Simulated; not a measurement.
System: In$_{4}$SbAs$_{3}$.

```
CELL_PARAMETERS angstrom
4.40477 0.00000 0.00000
0.00000 4.40477 0.00000
0.00000 0.00000 12.42812
ATOMIC_POSITIONS crystal
As 0.00000 0.00000 0.24085
In 0.00000 0.50000 0.12023
As 0.50000 0.50000 0.00000
In 0.50000 0.00000 0.87977
As 0.00000 0.00000 0.75915
In 0.00000 0.50000 0.63842
Sb 0.50000 0.50000 0.50000
In 0.50000 0.00000 0.36158
```

Space group P-4m2; started from the ordered alloy on zincblende lattice prototype, which need not be the ambient phase.

All numbers below come from DFT, HSE06, plane waves, PAW.

Question: What can the converged valence pseudo-density and electron localisation function tell about the bonding?

Answer: In–As (2.66 Å): ρ at the midpoint is about 0.4 e/Å³; the ELF peaks at about 0.80 between the atoms (a shared electron pair).
In–Sb (2.79 Å): ρ at the midpoint is about 0.38 e/Å³; the ELF peaks at about 0.70 between the atoms.

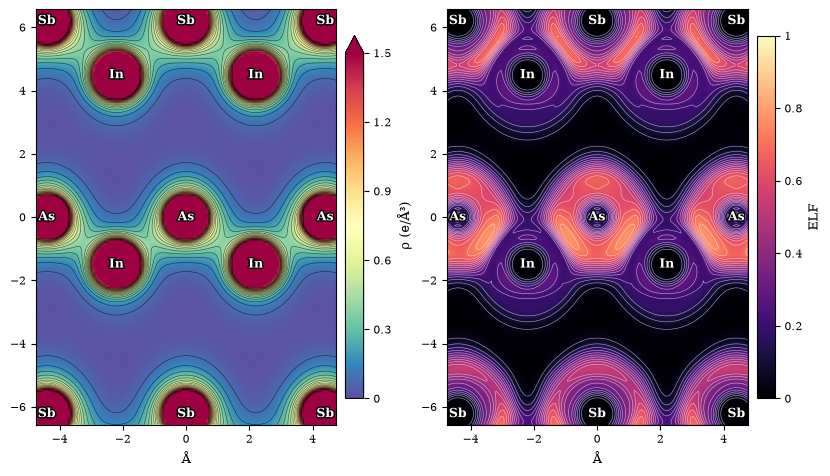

Computed valence pseudo-density and electron localisation function on the (100) plane of the conventional cell, in this order. 

Core electrons are frozen (PAW), and the valence fields are smoothed inside the atomic spheres.

Run time: the HSE06 single point behind this (8 atoms in its input) took 6.2 min of wall time on 4 threads of Arm Neoverse N1, with a peak memory of 4.5 GiB. Command: `dft run input.yaml --threads 4 --pin off --max-ram 6451MiB --backend cpu --events-out ev --progress --plain --runs-dir out`. The host was shared, so the time is rough. The program was a development build.
